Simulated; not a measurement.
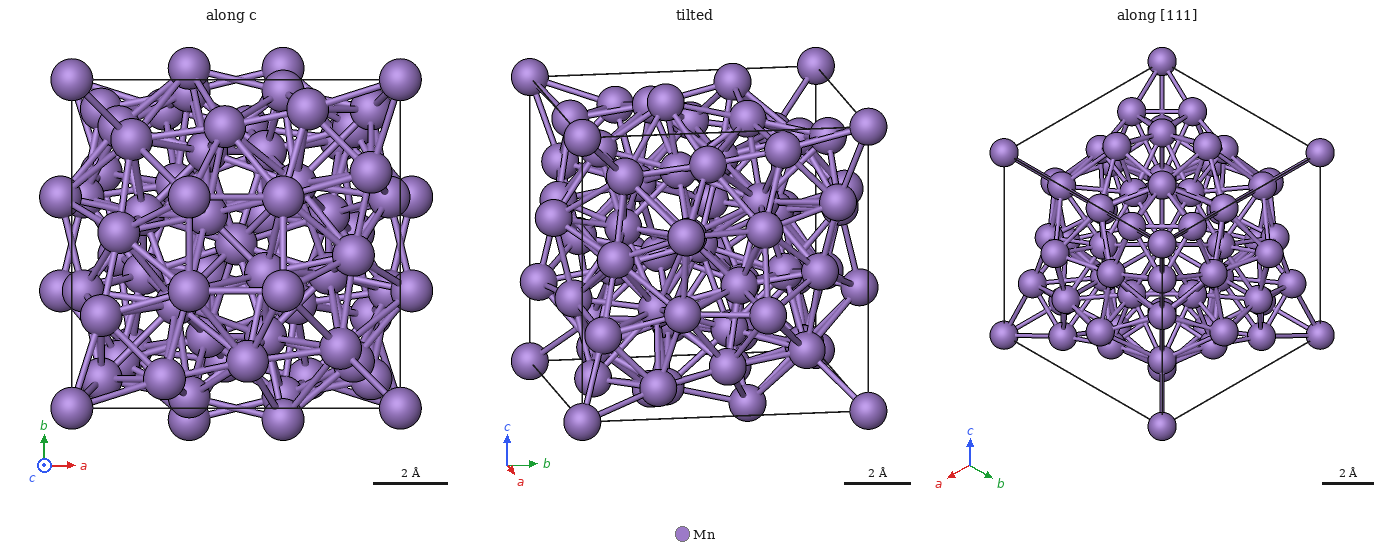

An orthographic ball-and-stick view of the structure, along the c axis, slightly off an axis and along [111]. The box is the conventional unit cell; atoms on or close to its faces, edges and corners are drawn wherever they repeat. Some atoms of the next cells are drawn as well. Cell: a = 8.911 Å, b = 8.911 Å, c = 8.911 Å, α = 90.00°, β = 90.00°, γ = 90.00°.

- The element is manganese.
- The symmetry is that of I-43m (No. 217), on a body-centred cubic lattice.
- The cell holds 58 atoms.
- The coordination, counted out to bonding distance, is Mn 12 to 16 (mean 13.1).

The structure comes from a structure type known for this element. Earlier steps of the study may have refined or changed the cell and positions. It was set up as input for a calculation with the program.

The LDA cell relaxation behind this (29 atoms in its input) was stopped at its time limit after 18 min of wall time on 4 threads (processor not recorded). The program was a development build.
